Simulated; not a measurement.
# Run report: CsI, Wannier-function calculation

CsI (Pm-3m, 2 atoms in the cell), computed with DFT, PBE, plane waves, PAW, no spin polarisation.

The structure was built on a prototype by a generator. The geometry comes from this level: r2SCAN. It belongs to a series of runs on one base structure; here: no frozen window.

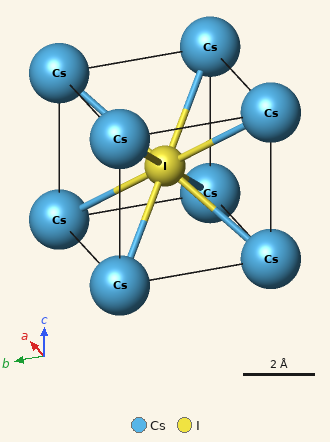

*The structure (ball-and-stick view of the cell of the calculation, seen at an oblique angle).*

Near neighbours in the crystal (not all of them lie inside the picture): Cs has 8 I at 3.99 Å; I has 8 Cs at 3.99 Å.

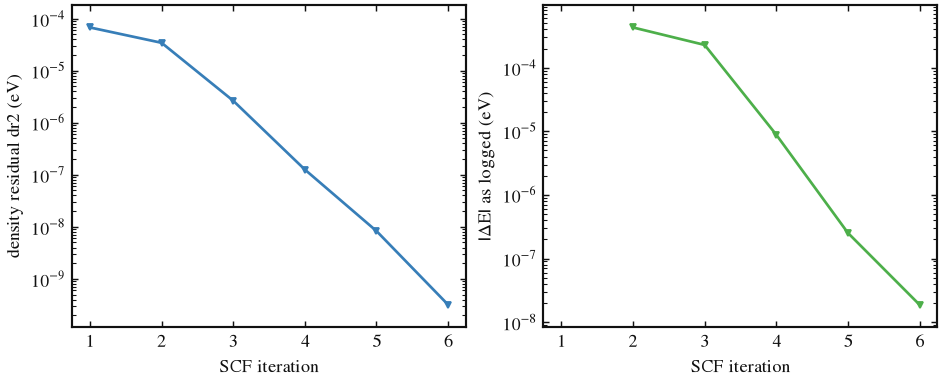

*Convergence of the self-consistent field: density residual dr2 and size of the energy change against the SCF iteration.*

The residual falls at every step.

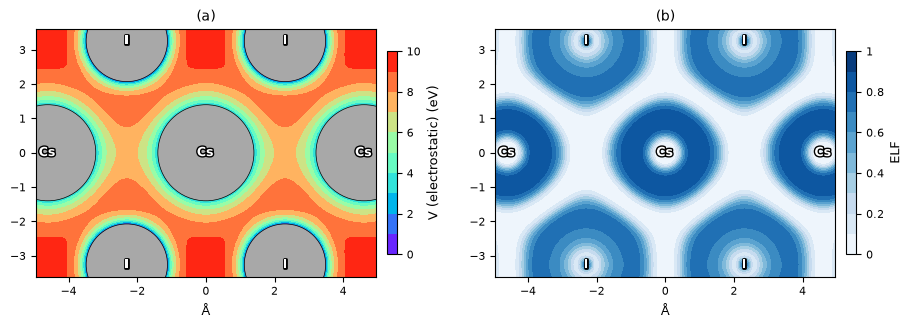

*(a) electrostatic potential (local pseudopotential plus Hartree) felt by an electron; (b) electron localisation function on the (101) plane of the conventional cell. Grey discs, where drawn, cover atomic cores.*

The section cuts through Cs and I sites. Cs–I (3.99 Å): the ELF peaks at about 0.80 in the valence shell of I, 1.3 Å from its nucleus, and drops to about 0.05 between the two atoms, which marks a closed-shell, largely ionic contact. The strong features right at Cs lie inside the PAW spheres (semicore, d or f shells) and say nothing about bonding. Outside the cores the potential energy rises away from the atoms and is highest about 2.3 Å from the nearest atoms; outside the discs it spans about 9 eV, and its zero is arbitrary. The fields are those of the smooth PAW valence density.

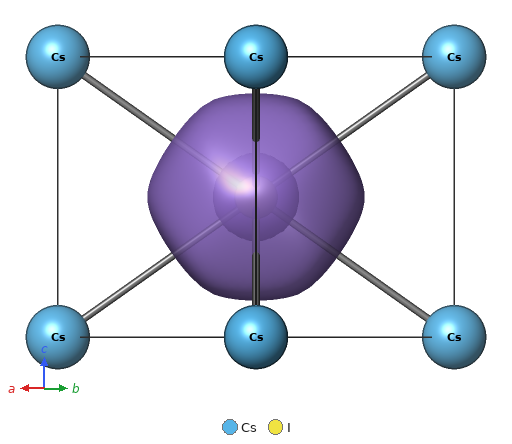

*Isosurface of the ELF at 0.55 (purple), seen along [110]. Only the valence region is drawn (cores and ρ < 0.01 e/Å³ removed). Sticks mark near contacts. The outline is the cell set on symmetry axes.*

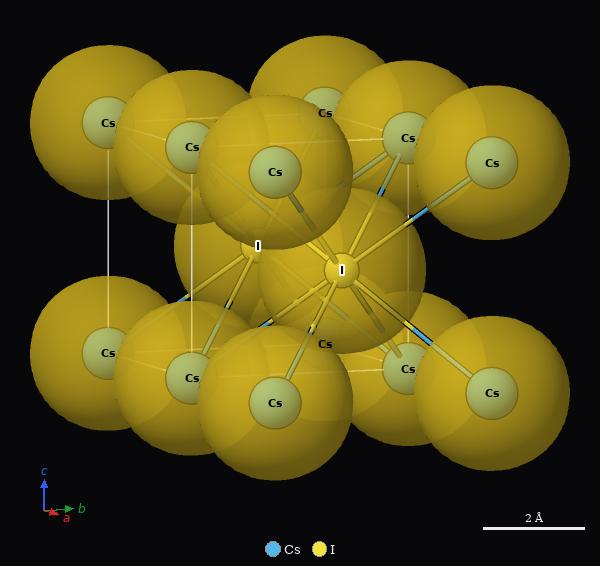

*Isosurface of the valence pseudo-density at 0.1 e/Å³ (yellow), seen slightly off an axis. Sticks mark near contacts. The outline is the cell set on symmetry axes.*

At this value the density breaks into separate islands; it holds about 90 % of the electrons treated as valence (semicore included). It is pinched off along the Cs–I (3.99 Å) contacts. On the grid the lowest density along these lines, outside the cores, is 0.05 e/Å³ (Cs–I, 3.99 Å).

The input that produced these results follows, with the program's output.

### The input
```yaml
crystal:
  lattice:
    - [4.6081404514, 0.0, 0.0]
    - [0.0, 4.6081404514, 0.0]
    - [0.0, 0.0, 4.6081404514]
  atoms:
    - { symbol: Cs, position: [0.0, 0.0, 0.0] }
    - { symbol: I, position: [0.5, 0.5, 0.5] }
kpoints:
  mp_grid: { grid: [4, 4, 4] }
  band_path:
    path:
      - [[0.0, 0.0, 0.0], [-3.726859963153e-50, 0.5, -6.96568013601e-36], [0.5, 0.5, -1.044852020401e-34], [0.0, 0.0, 0.0], [0.5, 0.5, 0.5], [-3.726859963153e-50, 0.5, -6.96568013601e-36]]
      - [[0.5, 0.5, 0.5], [0.5, 0.5, -1.044852020401e-34]]
    npoints: 10
hamiltonian:
  xc: pbe
scf:
  occupations: { method: fixed }
  n_extra_bands: 6
output:
  forces: false
  stress: false
  eigenvalues: true
  wannier:
    kmesh: [4, 4, 4]
    projections: [{ species: I, l: p, shell: 5 }]
    minimise: true
    write_hr: true
    conv_tol: 1.0e-08
    max_iter: 1000
    disentanglement: { window: [-6.89, 14.42] }
  write_density: true
  write_potential: true
  elf: true
  volumetric_format: npy
```

### File wannier.win
```
! dft wannier90 interface
! projections by site (counted from 0) and shell: 1 5P
! states of the run's bands (counted from 1): 1-7, 11-23
num_bands = 20
num_wann  = 3
num_iter  = 2000
conv_tol = 1e-8
conv_window = 5
dis_win_min = -6.89
dis_win_max = 14.42
dis_num_iter = 10000
guiding_centres = true
write_hr = true

begin unit_cell_cart
Ang
             4.6081404514                      0.0                      0.0
                      0.0             4.6081404514                      0.0
                      0.0                      0.0             4.6081404514
end unit_cell_cart

begin atoms_frac
Cs                       0.0                      0.0                      0.0
I                        0.5                      0.5                      0.5
end atoms_frac

mp_grid = 4 4 4
```

Run as:
```bash
dft run input.yaml --threads 4 --pin off --max-ram 3686MiB --backend cpu --events-out ev --progress --plain --runs-dir out
```

### Output
```
scf.n_extra_bands = 6 over 13 filled bands (N_el = 26.0): the run solves 19 bands
Engine: dft, x86_64-unknown-linux-gnu
Pseudopotentials: kind: paw
Pseudopotential: Cs, paw, valence charge 9, recommended cutoff 420 eV (normal), Cs.paw
Pseudopotential: I, paw, valence charge 17, recommended cutoff 420 eV (normal), I.paw
Functional definition: PBE
  parameter kappa = 0.804
  parameter beta = 0.06672455060314922
  exchange = pbe_x(kappa = kappa, mu = beta*pi^2/3)
  correlation = pbe_c(beta = beta)
Crystal: 2 atoms, lattice volume = 97.854 Å³
Basis set: ecut = 420 eV, 1935 PW (Γ)
Bands: 19, of which v1, the nominal top of the filled ones, is band 13 counted from 1 (12 counted from 0)
Symmetry: 48 space group operations
Space group: Pm-3m (ITA 221), of the structure as read, at distance tolerance 4.6e-5 Å
k-points: 10 of 64
Non-local potential: Cs, projectors of the file, l = 0: 3, l = 1: 2, l = 2: 2, l = 3: 2
Non-local potential: I, projectors of the file, l = 0: 2, l = 1: 2, l = 2: 2, l = 3: 2
PAW form: soft (Blöchl's): semilocal exchange-correlation on the pseudo side does not see the compensation charge
PAW one-centre angular grid: Cs, 194 points (default); XC on 64 Gauss nodes
PAW one-centre angular grid: I, 590 points (default); XC on 64 Gauss nodes
Initial density: superposition of atomic densities (neutral atoms: chi_scale 0, normalization atom), corrected by the library's trained network
Initial wavefunctions: pseudopotential atomic-orbital guess
Functional: x = pbe(κ = 0.804, μ = 0.2195149727645171), c = pbe(β = 0.06672455060314922)
SCF iter   1: F=—  HF=-13186.745522 eV  |F-HF|=—  |Δ(HF+E_count)|=         —  Δρ=3.46e-4  dr2=6.78e-5  ethr=1.77e-3  ⟨swp⟩=6.1  Hψ=865  notcnv=0  defer=35
preconditioner: auto → Resta (q_TF=auto, 2.188 Å⁻¹)  ε∞=2.5  [insulator: Δε(μ)=3.813 eV  Ē_g=11.438 eV  n_scr=18 (ndim 8)  ℏωp=14.0 eV  f_vac=0.030  ε∞_Penn≈2.5]
SCF iter   2: F=—  HF=-13186.745951 eV  |F-HF|=—  |Δ(HF+E_count)|=   4.29e-4  Δρ=2.10e-4  dr2=3.44e-5  ethr=2.61e-7  ⟨swp⟩=3.2  Hψ=497  notcnv=0  defer=39
SCF iter   3: F=—  HF=-13186.746178 eV  |F-HF|=—  |Δ(HF+E_count)|=   2.28e-4  Δρ=5.45e-5  dr2=2.65e-6  ethr=1.32e-7  ⟨swp⟩=2.0  Hψ=267  notcnv=0  defer=38
SCF iter   4: F=—  HF=-13186.746187 eV  |F-HF|=—  |Δ(HF+E_count)|=   8.84e-6  Δρ=1.50e-5  dr2=1.26e-7  ethr=1.02e-8  ⟨swp⟩=2.0  Hψ=304  notcnv=0  defer=38
iter 5 did not close the SCF: its close was put off for the readings that it lacked (scf_convergence_deferred on its scf_iter line)
SCF iter   5: F=-13186.746187 eV  HF=-13186.746187 eV  |F-HF|=1.74e-8  |Δ(HF+E_count)|=   2.53e-7  Δρ=2.80e-6  dr2=8.30e-9  ethr=4.84e-10  ⟨swp⟩=2.0  Hψ=244  notcnv=0  defer=38
SCF iter   6: F=-13186.746188 eV  HF=-13186.746188 eV  |F-HF|=7.24e-10  |Δ(HF+E_count)|=   1.88e-8  Δρ=5.84e-7  dr2=3.18e-10  ethr=3.19e-11  ⟨swp⟩=8.5  Hψ=1042  notcnv=0
SCF 1 converged in 6 iterations: F = -13186.746188 eV  dr2 = 3.18e-10
  greatest PAW one-centre occupation: 0.999 electrons in one spin orbital (limit 2), on the I atom at site 1 (counted from 0), in its partial waves of l = 2
NSCF: frozen V_eff on 62 k-points
NSCF: frozen V_eff on 13 k-points
the Wannier pass solved 13 of the 64 points of its mesh, and has the states at the others by symmetry: states obtained by the crystal's operations at points that were solved too leave a residual of 1.97e-13 eV (read by the count's bands and the next), within 4.17e-6 eV
NSCF: frozen V_eff on 13 k-points
the Wannier pass solved 13 of the 64 points of its mesh, and has the states at the others by symmetry: states obtained by the crystal's operations at points that were solved too leave a residual of 1.93e-13 eV (read by the count's bands and the next), within 4.17e-6 eV
NSCF: frozen V_eff on 13 k-points
the Wannier pass solved 13 of the 64 points of its mesh, and has the states at the others by symmetry: states obtained by the crystal's operations at points that were solved too leave a residual of 1.76e-13 eV (read by the count's bands and the next), within 4.17e-6 eV
SCF converged after 6 iterations
Free energy (F): -13186.746188 eV
Harris-Foulkes:  -13186.746188 eV  (|F-HF|=7.24e-10)
Internal energy: -13186.746188 eV  (E = F + TS)
E sigma→0 (E₀):  -13186.746188 eV
Fermi energy:    3.741795 eV
--- Per-component energies (eV) ---
  E_band       = -440.379356
  E_kinetic    = 331.469281
  E_local      = -2478.388945  (includes V_loc(G=0)·N_el)
  E_nonlocal   = -60.063865
  E_hartree    = 1230.514348
  E_xc         = -302.896210
  E_vxc        = -255.732701  (∫ρ·V_xc dr)
  E_paw        = -9883.754048  (= ΣΔE_a)
  E_vpaw       = -438.691918  (= ΣTr[D̂ρ^β])
  E_aug_tail   = -0.000013  (compensation charges beyond the density's cutoff)
  E_ewald      = -2023.626738
  E_smearing   = -0.000000  (= −TS)
  E_closure    = 0.000000  (closes the sum)
  Σ components = -13186.746188   (vs F -13186.746188, Δ=0.00e0)
--- Band table (eV; the first three rows and the last of 10) ---
  k-point 0: bands = ["-39.1247", "-39.1247", "-39.1247", "-39.1235", "-39.1235", "-16.6664", "-6.8690", "-3.3739", "-3.3739", "-3.3739", "3.6522", "3.6522", "3.6522", "7.5420", "7.9739", "7.9739", "11.4636", "11.4636", "11.4636"]
  k-point 1: bands = ["-39.1248", "-39.1248", "-39.1247", "-39.1234", "-39.1234", "-16.6555", "-6.8718", "-3.4472", "-3.3456", "-3.3456", "2.8443", "3.5872", "3.5872", "8.3274", "8.6492", "9.1517", "11.3449", "11.3449", "11.7172"]
  k-point 2: bands = ["-39.1248", "-39.1248", "-39.1247", "-39.1235", "-39.1233", "-16.6446", "-6.8773", "-3.5068", "-3.3169", "-3.3169", "2.2527", "3.5193", "3.5193", "8.9584", "10.1271", "10.3586", "10.4960", "11.5668", "11.5668"]
  k-point 9: bands = ["-39.1248", "-39.1248", "-39.1248", "-39.1232", "-39.1232", "-16.6061", "-6.6151", "-3.6072", "-3.6072", "-3.6072", "2.5069", "2.5069", "2.5069", "10.8414", "10.8414", "10.8414", "11.4873", "11.4873", "11.4873"]
Wannier search: line search 1 of at most 1000: gauge-dependent spread (as the search counts it) 0.0031944 Å², largest recent change 4.3e-19 Å² and fall left 2.0e-26 Å² against conv_tol 1.0e-8 Å², 0 stops escaped
```

### File rho_z.tsv
```
# z_ang	rho[e/angstrom^3]
# format = dft-planar-average/11
# lattice	4.608140451	0.000000000	0.000000000
# lattice	0.000000000	4.608140451	0.000000000
# lattice	0.000000000	0.000000000	4.608140451
# sites	2
# site	55	0.000000000	0.000000000	0.000000000
# site	53	2.304070226	2.304070226	2.304070226
0.000000	2.118661e-1
0.144004	2.123579e-1
0.288009	2.121941e-1
0.432013	2.067352e-1
0.576018	1.918567e-1
0.720022	1.678584e-1
0.864026	1.414525e-1
1.008031	1.214265e-1
1.152035	1.142671e-1
1.296040	1.217084e-1
1.440044	1.425805e-1
1.584048	1.769473e-1
1.728053	2.509558e-1
1.872057	3.941126e-1
2.016061	5.759136e-1
2.160066	7.244765e-1
2.304070	7.809391e-1
2.448075	7.244765e-1
2.592079	5.759136e-1
2.736083	3.941126e-1
2.880088	2.509558e-1
3.024092	1.769473e-1
3.168097	1.425805e-1
3.312101	1.217084e-1
3.456105	1.142671e-1
3.600110	1.214265e-1
3.744114	1.414525e-1
3.888119	1.678584e-1
4.032123	1.918567e-1
4.176127	2.067352e-1
4.320132	2.121941e-1
4.464136	2.123579e-1
```

### File wannier.spreads.toml
```
omega_i_ang2 = 5.8626714860988365
omega_d_ang2 = 0.000000000000000000000014989225031144224
omega_od_ang2 = 0.003194407330553421
omega_total_ang2 = 5.8658658934293895
least_projectability = 0.9598078232474323
b_vectors_match_mmn = true
n_iter = 5
converged = true
rejected_fitted_steps = 0
dis_converged = true
dis_n_iter = 88
dis_n_moved = 0

[[wannier]]
r = [2.304070225696368, 2.3040702256999785, 2.304070225699668]
spread = 1.9552886311126585

[[wannier]]
r = [2.30407022569981, 2.3040702257019143, 2.3040702257003236]
spread = 1.9552886311521949

[[wannier]]
r = [2.304070225700254, 2.3040702256998844, 2.304070225694787]
spread = 1.9552886311645636

[[curvature_check]]
after_line_search = 5
omega_tilde_before_ang2 = 0.003194407330553421
krylov_steps = 9
lowest_ritz_value_ang2 = 0.056087410728434414
residual_ang2 = 3.4385949544290534e-10
settled = true
outcome = "no-negative-curvature"
```

### Key numbers

```tsv
quantity	value
outcome	converged
space group (tolerance 0.01 Å)	Pm-3m (221)
electrons treated	26
free energy	−13186.7462 eV
total spread of the Wannier functions	5.866 Å²
Fermi energy	3.742 eV
gap on the k-point mesh	3.80 eV
hardware	4 threads of Intel Xeon @ 2.50GHz (Skylake/Cascade Lake), 189 GiB of memory available, shared host
wall time	6.8 s (CPU time 21 s)
peak memory	0.39 GiB
```

### Remarks

Settings noted for this run: no frozen window.
